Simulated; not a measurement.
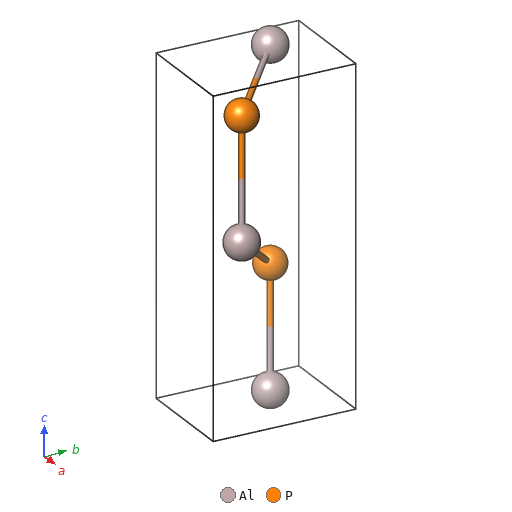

System: AlP, space group P6_3mc (No. 186) (cell built by us, not taken from a database). The picture shows the cell.

Input of the run:
```
crystal:
  lattice:
    - [3.7505704642, 0.0, 0.0]
    - [-1.8752852321, 3.2480893007, 0.0]
    - [0.0, 0.0, 6.4473947318]
  atoms:
    - { symbol: Al, position: [0.3333333333, 0.6666666667, 0.0036917527] }
    - { symbol: Al, position: [0.6666666667, 0.3333333333, 0.5036917527] }
    - { symbol: P, position: [0.3333333333, 0.6666666667, 0.3713082473] }
    - { symbol: P, position: [0.6666666667, 0.3333333333, 0.8713082473] }
kpoints:
  mp_grid: { grid: [6, 6, 4] }
hamiltonian:
  xc: r2scan
scf:
  occupations: { method: fixed }
dielectric: {}
```

Command:
```bash
dft run input.yaml --threads 2 --pin off --max-ram 29491MiB --backend cpu --events-out ev --progress --plain --runs-dir out
```

How it was computed, with an electronic-structure code: Born effective charges by linear response at the zone centre, in units of the proton charge, Cartesian axes of the given cell; DFT, r2SCAN, plane waves, PAW. Level: r2SCAN, no spin polarisation.

periodic directions 3; potentials PAW; wave cutoff 500 eV; k mesh 6×6×4.

Predict the mean Born effective charge of each atom. The cases: Al 1; Al 2; P 1; P 2.

All are equal in size, 2.22 e, and the charges add up to 0.00 e. Al 1, Al 2, P 1 and P 2 are equally anisotropic; for Al 1: its diagonal components run from 2.14 to 2.37 e.

| atom | mean Born effective charge (e) | Born charge xx (e) | Born charge zz (e) |
| --- | --- | --- | --- |
| Al 1 | 2.22 | 2.141 | 2.37 |
| Al 2 | 2.22 | 2.141 | 2.37 |
| P 1 | −2.22 | −2.141 | −2.37 |
| P 2 | −2.22 | −2.141 | −2.37 |

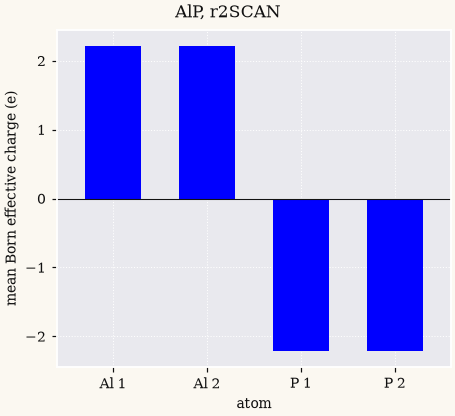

Run time: the run behind this (4 atoms in its input) took 54 s (wall time) on 2 threads of AMD EPYC 7R13 (Zen 3), with a peak memory of 1.3 GiB. The host was shared, so the time is rough. The program was a development build.
